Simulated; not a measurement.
System: Mo (space group Fd-3m).

Computed with an electronic-structure code: plane-wave DFT, scalar-relativistic PAW made under PBE with cores redone for the functional, no dispersion; the given relaxed cell is scaled uniformly, energy at zero smearing counts from the unscaled cell, pressure at the given Fermi-Dirac smearing is positive in compression. All runs: no spin polarisation.

- wave cutoff: 420 eV
- smearing width: 0.1 eV
- k mesh: 11×11×11

V(given) differs: PBEsol 22.10 Å³/atom, BLYP 24.26 Å³/atom, LDA 21.60 Å³/atom.

Predict the energy change per atom against V/V(given), with one curve for each functional. The cases: PBEsol; BLYP; LDA.

The fitted equilibrium volumes, smallest first, are LDA 21.56, PBEsol 22.06, BLYP 24.22 Å³/atom. The fitted bulk moduli, smallest first, are BLYP 95, PBEsol 118, LDA 125 GPa.

PBEsol:
```csv
V/V(given),energy change per atom (meV)
0.88,141
0.92,57
0.96,13
1.00,0
1.04,13
1.08,47
1.12,99
```

BLYP:
```csv
V/V(given),energy change per atom (meV)
0.88,124
0.92,51
0.96,11
1.00,0
1.04,12
1.08,42
1.12,88
```

LDA:
```csv
V/V(given),energy change per atom (meV)
0.88,147
0.92,60
0.96,13
1.00,0
1.04,14
1.08,49
1.12,103
```

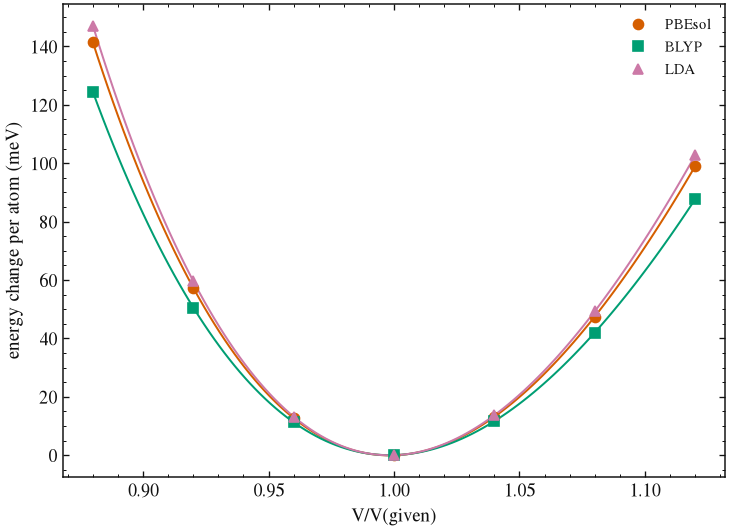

Run times: 21 timed runs behind this (inputs of 2 atoms) needed 0.59 to 2 s of wall time each (median 0.84 s), on 2 threads of various AMD EPYC and Intel Xeon processors. Of these: PBEsol equation of state (7 runs), 0.59 to 0.86 s each; BLYP equation of state (7 runs), 0.59 to 0.91 s each. Each time covers all that its run computed. The hosts were shared with other jobs. The program was a development build.
